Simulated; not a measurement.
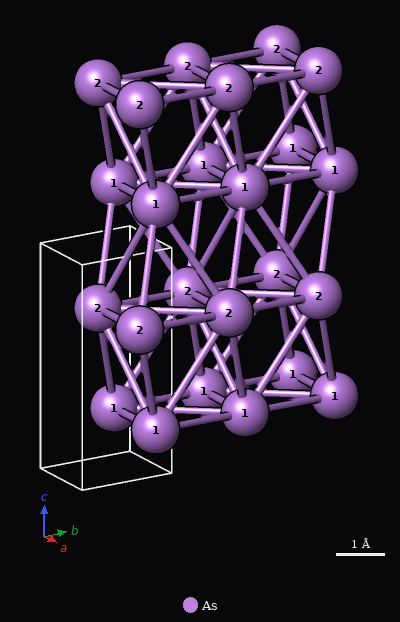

Fig. 1: The structure as given in the input (ball-and-stick view of the cell of the calculation, repeated 2 × 3 × 2, seen slightly off an axis; atoms are numbered from 1 in the order of the input).

Single-point calculation of As

The run: single-point calculation of As (2 atoms in the cell). Method and program: DFT, PBE, plane waves, PAW, spin-polarised.

Figures and captions count atoms from 1; the log counts them from 0 in places.

## Output
```
Warning: scf.convergence.dr2_threshold = 1e-4 eV is looser than this run's default, which is 1e-7 eV or tighter. The error in the forces grows as the threshold's square root, so leave the key out unless less accurate forces are enough
Warning: output.stress: scf.convergence.dr2_threshold = 1e-4 eV is looser than the 2e-10 eV advised for a printed stress (1e-10 eV for each atom of the cell: 2). What an SCF threshold leaves in a stress goes as its square root, and in the free energy as the threshold itself, and one threshold admits the most on a small cell: of the crystals measured, under no hybrid functional and no lock of the moments, on runs that ended without the residual-converged pass, on stresses that held no estimate of that error, the worst erred by over 100 MPa in a component at 1e-7 eV an atom and by under 5 at 1e-10. Set scf.convergence.dr2_threshold to 2e-10 eV or tighter. The threshold is an SCF's pass mark: one that does not reach it within its budget of iterations ends unconverged, or closes short of it on a stop that the run arms, and scf.convergence.dr2_threshold's page says what that costs each kind of run
Engine: dft, x86_64-unknown-linux-gnu
Pseudopotentials: kind: paw
Pseudopotential: As, paw, valence charge 15, recommended cutoff 420 eV (normal), As.paw
Functional definition: PBE
  parameter kappa = 0.804
  parameter beta = 0.06672455060314922
  exchange = pbe_x(kappa = kappa, mu = beta*pi^2/3)
  correlation = pbe_c(beta = beta)
Crystal: 2 atoms, lattice volume = 34.140 Å³
Basis set: ecut = 420 eV, 665 PW (Γ), exchange–correlation on 40×40×72 points (8 copies of the dense FFT grid, shifted against one another)
Bands: 19, of which v1, the nominal top of the filled ones, is band 15 counted from 1 (14 counted from 0)
Symmetry: 24 space group operations
Space group: P63/mmc (ITA 194), of the structure as read, at distance tolerance 3.2e-5 Å
k-points: 84 of 1183
Non-local potential: As, projectors of the file, l = 0: 2, l = 1: 2, l = 2: 3, l = 3: 1
PAW form: soft (Blöchl's): semilocal exchange-correlation on the pseudo side does not see the compensation charge
PAW one-centre angular grid: As, 590 points (default); XC on 64 Gauss nodes
Initial density: superposition of atomic densities (chi_scale 0.1, normalization cell)
Initial wavefunctions: pseudopotential atomic-orbital guess
Functional: x = pbe(κ = 0.804, μ = 0.2195149727645171), c = pbe(β = 0.06672455060314922)
iter 1 solved again at ethr=9.62e-5 eV; its pass at ethr=3.10e-3 eV (dr2=2.89e-2 eV) is discarded
SCF iter   1: F=—  HF=-9710.068441 eV  |F-HF|=—  |Δ(HF+E_count)|=         —  Δρ=2.54e-2 (↑2.28e-2 ↓2.54e-2)  dr2=2.46e-2  dr2_m=1.75e-1  M=1.462 μB ∫|m|=1.474 μB  ethr=9.62e-5  ⟨swp⟩=1.0  Hψ=8980  notcnv=0
Mixer restart at iter 1: flushing history
SCF iter   2: F=—  HF=-9710.927259 eV  |F-HF|=—  |Δ(HF+E_count)|=         —  Δρ=1.95e-2 (↑1.95e-2 ↓1.67e-2)  dr2=2.80e-2  dr2_m=9.55e-2  M=0.384 μB ∫|m|=0.392 μB  β_m=0.30  ethr=8.19e-5  ⟨swp⟩=4.2  Hψ=9217  notcnv=0  defer=22
preconditioner: auto → Kerker (q_TF=auto, 2.670 Å⁻¹)  [metal: Δε(μ)=0.018 eV  Ē_g=10.675 eV  σ=0.100 eV  W_gap=0.05  n_scr=10 (ndim 8)  ℏωp=20.1 eV  f_vac=0.000  D(μ)=1.08/eV (n_scr^D=2)]
spin=Collinear: Kerker preconditioning applied to the charge; magnetization (m = ρ↑ − ρ↓) channel mixes plain (no charge-response kernel on spin).
SCF iter   3: F=—  HF=-9710.994323 eV  |F-HF|=—  |Δ(HF+E_count)|=   6.71e-2  Δρ=1.51e-2 (↑1.51e-2 ↓1.30e-2)  dr2=1.87e-2  dr2_m=5.69e-2  M=0.306 μB ∫|m|=0.312 μB  β_m=0.65  ethr=8.19e-5  ⟨swp⟩=1.0  Hψ=3872  notcnv=0  defer=14
SCF iter   4: F=—  HF=-9711.096134 eV  |F-HF|=—  |Δ(HF+E_count)|=   1.02e-1  Δρ=1.00e-3 (↑9.57e-4 ↓1.00e-3)  dr2=3.26e-4  dr2_m=2.18e-4  M=0.022 μB ∫|m|=0.023 μB  β_m=0.82  ethr=6.22e-5  ⟨swp⟩=2.1  Hψ=5569  notcnv=0  defer=14
Mixer restart at iter 4: flushing history
SCF iter   5: F=—  HF=-9711.096556 eV  |F-HF|=—  |Δ(HF+E_count)|=         —  Δρ=1.85e-4 (↑1.85e-4 ↓1.85e-4)  dr2=4.43e-5  dr2_m=0.00e0  M=0.000 μB ∫|m|=0.000 μB  β_m=0.82  ethr=1.09e-6  ⟨swp⟩=4.7  Hψ=5473  notcnv=0
SCF iter   6: F=-9711.096518 eV  HF=-9711.096537 eV  |F-HF|=1.85e-5  |Δ(HF+E_count)|=   1.88e-5  Δρ=5.75e-5 (↑5.75e-5 ↓5.75e-5)  dr2=3.59e-6  dr2_m=0.00e0  M=0.000 μB ∫|m|=0.000 μB  ethr=1.48e-7  ⟨swp⟩=10.2  Hψ=14667  notcnv=0
SCF 1 converged in 6 iterations: F = -9711.096518 eV  dr2 = 3.59e-6
  greatest PAW one-centre occupation: 0.999 electrons in one spin orbital (limit 2), on the As atom at site 1 (counted from 0), in its partial waves of l = 2
solved again in the potential of the output density, not every published eigenvalue holds within its bar: in spin ↑, 693 eigenvalues moved, the lowest at band 0; the one that moved furthest (k=26, band 8), published at -21.733 eV, moved by 0.0101 eV, against a bar of 0.0100 eV; in spin ↓, 693 eigenvalues moved, the lowest at band 0; the one that moved furthest (k=26, band 8), published at -21.733 eV, moved by 0.0101 eV, against a bar of 0.0100 eV (bands and k-points counted from 0; bands.shift_under_output_density.table_levels in the report). At each k-point, in each spin channel, the i-th published eigenvalue, in ascending order, is compared with the i-th on the output side: "moved" is said of an eigenvalue by its index, where the two differ by more than its bar. The level there was still moving when the self-consistency loop ended, or the two rows pair different levels: a move about equal to the distance to the next published one (band + 1 or band - 1 at that k-point) is a sign that the rows do. An eigenvalue that was not read stands at or over a band that did not come within the tolerance in that solve, or its shift or its bar came out as no number: whether it is settled is not known. No published value changes. The table publishes no pair of band edges (a metal's, for one, or one whose gap the smearing's tails bridge, one under two Fermi levels, one with no empty band)
NSCF: frozen V_eff on 65 k-points
SCF converged after 6 iterations
Magnetization: 0.0000 μB (15.0000 up, 15.0000 down)
Absolute magnetization: 0.0000 μB (∫|ρ↑−ρ↓|)
Spin contamination: 0.0000 ħ² per cell (⟨S²⟩ above its minimum at these occupations)
Per-site moments (μB) at R_I (Å): [(0.0, 1.1745216506067722), (0.0, 1.1745216506067722)]
Free energy (F): -9711.096518 eV
Harris-Foulkes:  -9711.096537 eV  (|F-HF|=1.85e-5)
Internal energy: -9711.055998 eV  (E = F + TS)
E sigma→0 (E₀):  -9711.076258 eV
Entropy (-TS):   -0.040521 eV (-20.260 meV/atom)
Fermi energy:    14.549628 eV
--- Per-component energies (eV) ---
  E_band       = -355.784771
  E_kinetic    = 207.991583
  E_local      = -2702.138440  (includes V_loc(G=0)·N_el)
  E_nonlocal   = -1342.053943
  E_hartree    = 1586.821659
  E_xc         = -160.552876
  E_vxc        = -161.205379  (∫ρ·V_xc dr)
  E_paw        = -3667.888111  (= ΣΔE_a)
  E_vpaw       = 467.898855  (= ΣTr[D̂ρ^β])
  E_aug_tail   = 0.000018  (compensation charges beyond the density's cutoff)
  E_ewald      = -3633.235890
  E_smearing   = -0.040521  (= −TS)
  E_closure    = 0.000000  (closes the sum)
  Σ components = -9711.096518   (vs F -9711.096518, Δ=0.00e0)
--- Forces (eV/Å), atoms counted from 1 ---
  atom   1  As     0.00000000    -0.00000000    -0.00000000
  atom   2  As    -0.00000000     0.00000000     0.00000000
  max |Σ_I F_I| component: 2.02e-18 eV/Å
--- Stress (GPa, compression-positive) ---
       13.173226      -0.000000      -0.000000
        0.000000      13.173226      -0.000000
       -0.000000      -0.000000      13.292383
  P = ⅓ Tr σ = 13.2129 GPa (132.129 kbar)
--- Band table (eV; the first three rows and the last of 168) ---
  k-point 0 ↑: bands = ["-21.7943", "-21.7904", "-21.7904", "-21.7877", "-21.7877", "-21.7857", "-21.7669", "-21.7669", "-21.7399", "-21.7399", "-1.6684", "2.9398", "6.8388", "19.7298", "19.7298", "20.4581", "21.4288", "21.4288", "25.5371"]
  k-point 1 ↑: bands = ["-21.7938", "-21.7909", "-21.7909", "-21.7882", "-21.7882", "-21.7861", "-21.7650", "-21.7650", "-21.7409", "-21.7409", "-1.5450", "2.3574", "7.6662", "19.1998", "19.8120", "19.8120", "21.3555", "21.3555", "25.6382"]
  k-point 2 ↑: bands = ["-21.7926", "-21.7917", "-21.7917", "-21.7894", "-21.7894", "-21.7872", "-21.7600", "-21.7600", "-21.7437", "-21.7437", "-1.1760", "1.2884", "9.4663", "16.7586", "20.0470", "20.0470", "21.1342", "21.1342", "25.9366"]
  k-point 83 ↓: bands = ["-21.7879", "-21.7879", "-21.7765", "-21.7681", "-21.7666", "-21.7648", "-21.7561", "-21.7557", "-21.7382", "-21.7365", "5.2033", "5.5172", "9.0080", "9.2354", "10.2322", "10.9215", "17.3404", "17.8899", "23.1966"]
--- Löwdin populations: 2 sites ---
  site symbol       q [e]    m [muB]
     0     As     14.9317     0.0000
     1     As     14.9317     0.0000
  spilling = 0.004555 (of n_electrons = 30.000000)
```

## File rho_z.tsv
```
# z_ang	rho[e/angstrom^3]	rho_spin[e/angstrom^3]
# format = dft-planar-average/11
# lattice	2.847325214	0.000000000	0.000000000
# lattice	-1.423662607	2.465855968	0.000000000
# lattice	0.000000000	0.000000000	4.862452862
# sites	2
# site	33	0.000000000	1.643903979	1.215613216
# site	33	1.423662607	0.821951989	3.646839647
0.000000	1.939374e-1	0.000000e0
0.135068	2.032813e-1	0.000000e0
0.270136	2.317195e-1	0.000000e0
0.405204	2.850263e-1	0.000000e0
0.540273	3.889518e-1	0.000000e0
0.675341	6.053672e-1	0.000000e0
0.810409	1.015324e0	0.000000e0
0.945477	1.620625e0	0.000000e0
1.080545	2.221373e0	0.000000e0
1.215613	2.480073e0	0.000000e0
1.350681	2.221373e0	0.000000e0
1.485749	1.620625e0	0.000000e0
1.620818	1.015324e0	0.000000e0
1.755886	6.053672e-1	0.000000e0
1.890954	3.889518e-1	0.000000e0
2.026022	2.850263e-1	0.000000e0
2.161090	2.317195e-1	0.000000e0
2.296158	2.032813e-1	0.000000e0
2.431226	1.939374e-1	0.000000e0
2.566295	2.032813e-1	0.000000e0
2.701363	2.317195e-1	0.000000e0
2.836431	2.850263e-1	0.000000e0
2.971499	3.889518e-1	0.000000e0
3.106567	6.053672e-1	0.000000e0
3.241635	1.015324e0	0.000000e0
3.376703	1.620625e0	0.000000e0
3.511772	2.221373e0	0.000000e0
3.646840	2.480073e0	0.000000e0
3.781908	2.221373e0	0.000000e0
3.916976	1.620625e0	0.000000e0
4.052044	1.015324e0	0.000000e0
4.187112	6.053672e-1	0.000000e0
4.322180	3.889518e-1	0.000000e0
4.457248	2.850263e-1	0.000000e0
4.592317	2.317195e-1	0.000000e0
4.727385	2.032813e-1	0.000000e0
```

## File v_z.tsv
```
# z_ang	v_es[eV]	v_tot_up[eV]	v_tot_dn[eV]
# format = dft-planar-average/11
# xc	pbe
# density_cutoff_ev	1680
# datasets	As=:simpson_from_first_knot:soft
# lattice	2.847325214	0.000000000	0.000000000
# lattice	-1.423662607	2.465855968	0.000000000
# lattice	0.000000000	0.000000000	4.862452862
# sites	2
# site	33	0.000000000	1.643903979	1.215613216
# site	33	1.423662607	0.821951989	3.646839647
0.000000	1.457345e1	5.251862e0	5.251862e0
0.135068	1.424067e1	4.805112e0	4.805112e0
0.270136	1.306558e1	3.289620e0	3.289620e0
0.405204	1.116338e1	8.646699e-1	8.646699e-1
0.540273	9.304176e0	-1.627532e0	-1.627532e0
0.675341	8.220706e0	-3.428367e0	-3.428367e0
0.810409	8.068881e0	-4.291428e0	-4.291428e0
0.945477	8.511590e0	-4.408621e0	-4.408621e0
1.080545	9.049440e0	-4.210906e0	-4.210906e0
1.215613	9.279351e0	-4.091768e0	-4.091768e0
1.350681	9.049440e0	-4.210906e0	-4.210906e0
1.485749	8.511590e0	-4.408621e0	-4.408621e0
1.620818	8.068881e0	-4.291428e0	-4.291428e0
1.755886	8.220706e0	-3.428367e0	-3.428367e0
1.890954	9.304176e0	-1.627532e0	-1.627532e0
2.026022	1.116338e1	8.646699e-1	8.646699e-1
2.161090	1.306558e1	3.289620e0	3.289620e0
2.296158	1.424067e1	4.805112e0	4.805112e0
2.431226	1.457345e1	5.251862e0	5.251862e0
2.566295	1.424067e1	4.805112e0	4.805112e0
2.701363	1.306558e1	3.289620e0	3.289620e0
2.836431	1.116338e1	8.646699e-1	8.646699e-1
2.971499	9.304176e0	-1.627532e0	-1.627532e0
3.106567	8.220706e0	-3.428367e0	-3.428367e0
3.241635	8.068881e0	-4.291428e0	-4.291428e0
3.376703	8.511590e0	-4.408621e0	-4.408621e0
3.511772	9.049440e0	-4.210906e0	-4.210906e0
3.646840	9.279351e0	-4.091768e0	-4.091768e0
3.781908	9.049440e0	-4.210906e0	-4.210906e0
3.916976	8.511590e0	-4.408621e0	-4.408621e0
4.052044	8.068881e0	-4.291428e0	-4.291428e0
4.187112	8.220706e0	-3.428367e0	-3.428367e0
4.322180	9.304176e0	-1.627532e0	-1.627532e0
4.457248	1.116338e1	8.646699e-1	8.646699e-1
4.592317	1.306558e1	3.289620e0	3.289620e0
4.727385	1.424067e1	4.805112e0	4.805112e0
```

The run was set up as follows.

## Input file
```yaml
crystal:
  lattice:
    - [2.8473252136, 0.0, 0.0]
    - [-1.4236626068, 2.4658559678, 0.0]
    - [0.0, 0.0, 4.8624528621]
  atoms:
    - { symbol: As, position: [0.3333333333, 0.6666666667, 0.25] }
    - { symbol: As, position: [0.6666666667, 0.3333333333, 0.75] }
kpoints:
  mp_grid: { grid: [13, 13, 7] }
  band_path:
    path:
      - [0.0, 0.0, 0.0]
      - [0.5, 0.0, 0.0]
      - [0.3333333333, 0.3333333333, 0.0]
      - [0.0, 0.0, 0.0]
      - [0.0, 0.0, 0.5]
      - [0.5, 0.0, 0.5]
      - [0.3333333333, 0.3333333333, 0.5]
      - [0.0, 0.0, 0.5]
      - [0.5, 0.0, 0.5]
    npoints: 8
scf:
  occupations: { method: fermi_dirac, width: 0.1 }
  convergence: { dr2_threshold: 0.0001 }
hamiltonian:
  xc: pbe
  pseudopotentials: { kind: paw }
output:
  forces: true
  stress: true
  eigenvalues: true
  populations: true
  write_density: true
  write_potential: true
  elf: true
  volumetric_format: npy
magnetization:
  spin_polarized: true
```

Run as:
```bash
dft run input.yaml --threads 1 --pin off --max-ram 2048MiB --backend cpu --events-out ev --progress --plain --runs-dir out
```

## Summary

```csv
quantity,value
outcome,converged
space group (tolerance 0.01 Å),P6₃/mmc (194)
electrons treated,30
free energy,−9711.0965 eV
Fermi energy,14.550 eV
net moment of the cell,0.00 μB
integrated absolute moment,0.00 μB
pressure,13.21 GPa
largest force (length of the vector),under 0.001 eV/Å
hardware,"1 thread of Intel Xeon @ 2.50GHz (Skylake/Cascade Lake), 64 GiB of memory available, shared host"
wall time,6.1 s
peak memory,0.4 GiB
```

Settings noted for this run: kpoints.mp_grid.grid = [13, 13, 7], scf.convergence.dr2_threshold = 0.0001, magnetization = {"spin_polarized": true}. These settings are looser than, or depart from, a standard set-up, so the numbers are not reference values for this system. Notes on the run: the SCF threshold is loose for the printed forces; spin is on but no starting moments are given; no lower state was ruled out; the SCF threshold is looser than advised for the printed stress.
